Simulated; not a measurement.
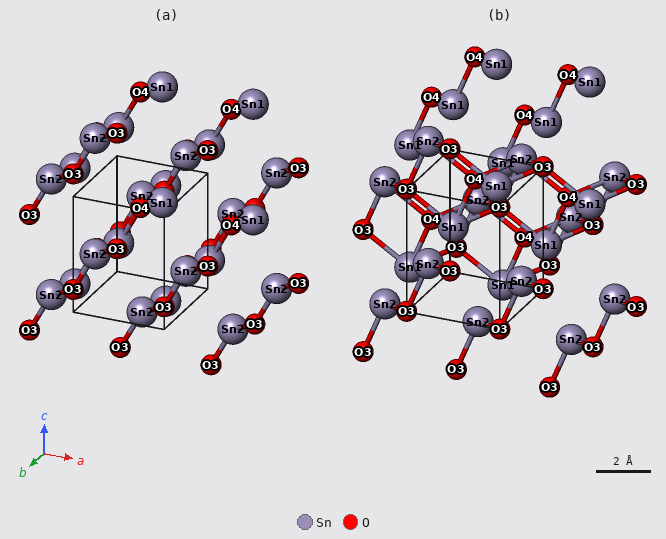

The structure of crystalline SnO (a generated structure, set up in Pmmn) (coarse preliminary run) before (left) and after (right) a relaxation, at one scale.

The picture is a ball-and-stick view of the cell of the calculation, repeated 2 × 2 × 2 with one cell outlined, seen from a free direction.

These are results of an electronic-structure code, DFT PBE, scalar-relativistic, plane waves, PAW, not measurements. (plane-wave cutoff 420 eV; k-point mesh 6 × 4 × 4; occupations gaussian; smearing width 0.1 eV; no spin polarisation; cell and atoms relaxed; force threshold 0.04 eV/Å; at most 70 steps)

Q: What changed between the two?

A: The largest moves relative to the cell, 0.96 Å, are those of O3 and O4. O4 goes along +c. Largest moves by element: O 0.96 Å, Sn 0.49 Å. Cell: a 3.716 → 3.816 Å (+2.7 %), b 3.954 → 3.923 Å (−0.8 %), c 4.752 → 5.020 Å (+5.6 %). Volume +7.6 %. Near-neighbour distances that change, for instance: Sn1–O3 3.110 → 2.243 Å, Sn1–O4 2.074 → 2.266 Å. New near contacts form: Sn1–O3 (3.11 → 2.24 Å), Sn2–O4 (3.11 → 2.24 Å). Among the angles between lasting bonds that change: O3–Sn2–O3 144.8° → 119.9°, Sn2–O3–Sn2 144.8° → 119.9°. The space group stays Pmmn (No. 59). The energy falls by 3.458 eV per cell of the calculation in 9 accepted moves (11 points after the start). The largest force component goes from 1.5 to 0.017 eV/Å. The pressure goes from 11.20 to 0.10 GPa. At 2 points the geometry stayed and the basis and grid were re-selected for the new cell (energy shift of 17.0 meV per cell of the calculation at most each time).

Time and hardware: the PBE cell relaxation behind this (4 atoms in its input) took 24 s on one thread of Intel Xeon 6975P-C (Granite Rapids), with a peak memory of 0.38 GiB. Launch command: `dft run input.yaml --threads 1 --pin off --max-ram 2560MiB --backend cpu --events-out ev --progress --plain --runs-dir out`. The host was shared, and the program was a development build.
